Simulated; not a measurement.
# GaPO4: what the fields show

```xyz
24
Lattice="5.0774 0.0000 0.0000 0.0000 7.1255 0.0000 0.0000 0.0000 5.7545" Properties=species:S:1:pos:R:3 pbc="T T T"
Ga    0.0000    0.0000    0.0000
Ga    2.5387    3.5628    0.0000
Ga    0.0000    0.0000    2.8773
Ga    2.5387    3.5628    2.8773
P     0.0000    2.5948    1.4386
P     2.5387    6.1576    1.4386
P     2.5387    0.9679    4.3159
P     0.0000    4.5307    4.3159
O     0.0000    1.8453    0.1475
O     2.5387    5.4081    0.1475
O     2.5387    1.7175    3.0248
O     0.0000    5.2802    3.0248
O     0.0000    1.8453    2.7298
O     2.5387    5.4081    2.7298
O     2.5387    1.7175    5.6071
O     0.0000    5.2802    5.6071
O     1.2535    3.4913    1.4386
O     3.7922    7.0541    1.4386
O     1.2852    0.0715    4.3159
O     3.8239    3.6342    4.3159
O     3.8239    3.4913    1.4386
O     1.2852    7.0541    1.4386
O     3.7922    0.0715    4.3159
O     1.2535    3.6342    4.3159
```

Space group Cmcm; a generated structure, not necessarily the stable one; computed pressure about 30 GPa in this cell.

These are results of DFT r2SCAN, scalar-relativistic, plane waves, PAW, not measurements.

Core electrons are frozen (PAW), and the valence fields are smoothed inside the atomic spheres.

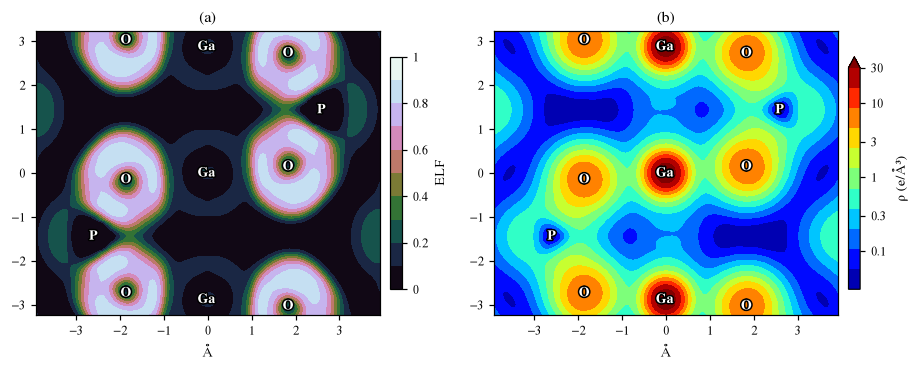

Figure 1. (a) electron localisation function; (b) valence electron density on the (100) plane of the conventional cell.

**Interpret the plot.**

The plane passes through Ga, P and O nuclei. P–O (1.49 Å): ρ is about 1.9 e/Å³ halfway; the ELF peaks at about 0.85 between the atoms, as expected for a polar covalent bond. Ga–O (1.85 Å): the density is about 0.79 e/Å³ at the midpoint; the ELF peaks at about 0.85 in the valence shell of O, 0.6 Å from its nucleus, and is about 0.35 at the midpoint. Between the atoms the lowest density in this plane is 0.03 e/Å³.

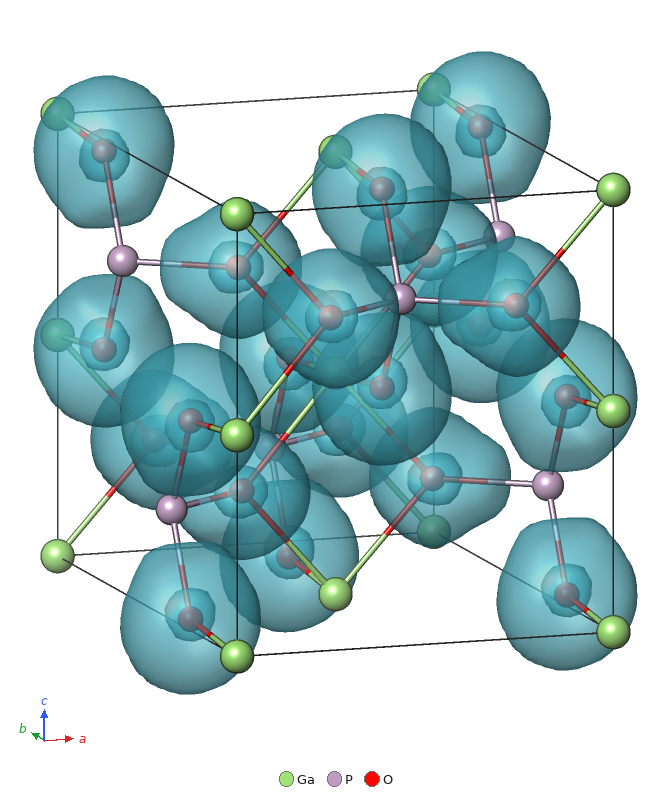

Figure 2. Isosurface of the ELF at 0.65 (cyan), seen slightly off an axis. Core shells and regions of very low density are left out. Sticks mark near contacts.

**Where are the electrons localised?**

The surface consists of 16 regions on O in which the atom's valence shell and bonds are merged, counted in one cell of 24 atoms. Any copies at cell faces, edges or corners count once.

**Does the calculation give a band gap?**

It is gapped, with a Kohn–Sham gap of 5.3 eV on the k-point mesh (the band edges may lie off the mesh, which would make the gap smaller).

Cost: the r2SCAN cell relaxation behind this (12 atoms in its input) took 41 s (wall time) on 8 threads of Arm Neoverse V2, with a peak memory of 1.1 GiB. Launch command: `dft run input.yaml --threads 8 --pin off --max-ram 16384MiB --backend cpu --events-out ev --progress --plain --runs-dir out`. The host was shared, so the time is rough. The program was a development build.
